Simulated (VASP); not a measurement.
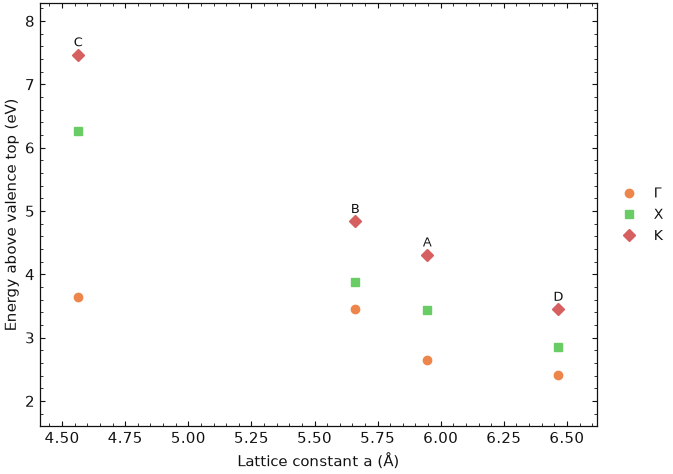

Lowest conduction level at each named k point, counted from the valence-band top at Γ, for four zincblende crystals against the lattice constant, each in a cell relaxed with r2SCAN. All by VASP with PBE, without spin-orbit coupling, no moments; potentials: VASP PAW recommended PBE set.

Question: Which letter is which compound? They are MgO, MgTe, MgSe and MgS.

Answer: A is MgSe; B is MgS; C is MgO; D is MgTe.

Question: How does the value at Γ change from O to Te?

Answer: MgO 3.64, MgS 3.46, MgSe 2.64 and MgTe 2.41 eV: it falls at each step to the heavier element.

Question: With the valence top at Γ, which of these have their lowest conduction level there too?

Answer: MgO, MgS, MgSe and MgTe (direct among these points).

| compound | a (Å) | k mesh | Γ (eV) | X (eV) | K (eV) |
| --- | --- | --- | --- | --- | --- |
| MgO | 4.564 | 10×10×10 | 3.64 | 6.26 | 7.47 |
| MgS | 5.662 | 8×8×8 | 3.46 | 3.89 | 4.84 |
| MgSe | 5.947 | 8×8×8 | 2.64 | 3.44 | 4.31 |
| MgTe | 6.466 | 8×8×8 | 2.41 | 2.85 | 3.45 |

LDA, GGA and most meta-GGA functionals understate gaps. Spin-orbit coupling is left out, which matters for Te and Se. The usual form of MgO is rocksalt. The usual form of MgS is rocksalt. The usual form of MgSe is rocksalt. The usual form of MgTe is wurtzite or NiAs-type.

Run time: one of the runs behind this, the PBE single point (2 atoms in its input), took 8.1 s of wall time on one MPI rank of Intel Xeon 6975P-C. Command: `mpirun -np 1 vasp_std`. The host was shared, so the time is rough.
